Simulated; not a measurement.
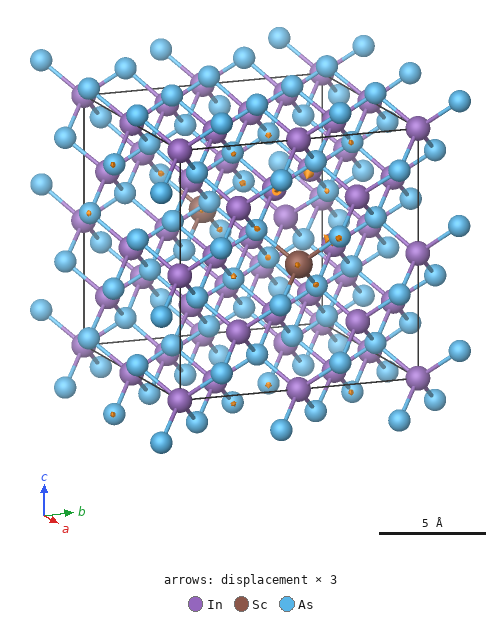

A relaxation of a defect cell of composition In31ScAs31. The starting structure is drawn; orange arrows show the displacements, magnified 3 times.

The picture is a ball-and-stick view of the cell of the calculation (origin shifted), seen slightly off an axis.

Theory: DFT, PBEsol, PAW, plane waves. (plane-wave cutoff 420 eV; k-point mesh 1 × 1 × 1; mesh shifted by (0.25, 0.25, 0.25); collinear spin; atoms relaxed in a fixed cell; force threshold 0.03 eV/Å; at most 80 steps)

Question: Atoms of which element are displaced furthest, and by how much?

Answer: Indium: up to 0.33 Å, against 0.11 Å for arsenic.

Question: What did the optimiser do to the structure, and how much energy did it gain?

Answer: The largest move is that of an In atom, 0.33 Å along [1 1 1]. Largest moves by element: In 0.33 Å, As 0.11 Å, Sc 0.09 Å. The lattice vectors keep their values. Some distances before and after: As–In 2.582 → 2.681 Å, As–In 2.623 → 2.698 Å, As–In 2.580 → 2.648 Å, As–In 2.594 → 2.660 Å. Bond angles that change, for instance: In–As–In 109.6° → 117.1°, As–In–As 109.7° → 102.3°, As–In–As 108.7° → 101.7°. Over 4 geometry steps the energy falls by 0.541 eV per cell of the calculation. The largest force component goes from 0.52 to 0.011 eV/Å.

Timing: the PBEsol relaxation behind this (63 atoms in its input) took 10 s (wall time) on one NVIDIA GB200 GPU, with 8 threads of Arm Neoverse V2. Command: `dft run in.yaml --threads 8 --pin off --max-ram 118750MiB --runs-dir r --events-out ev --progress --plain --backend cuda --devices 0, --max-vram 170GiB`. The host was shared with other jobs. The program was a development build.
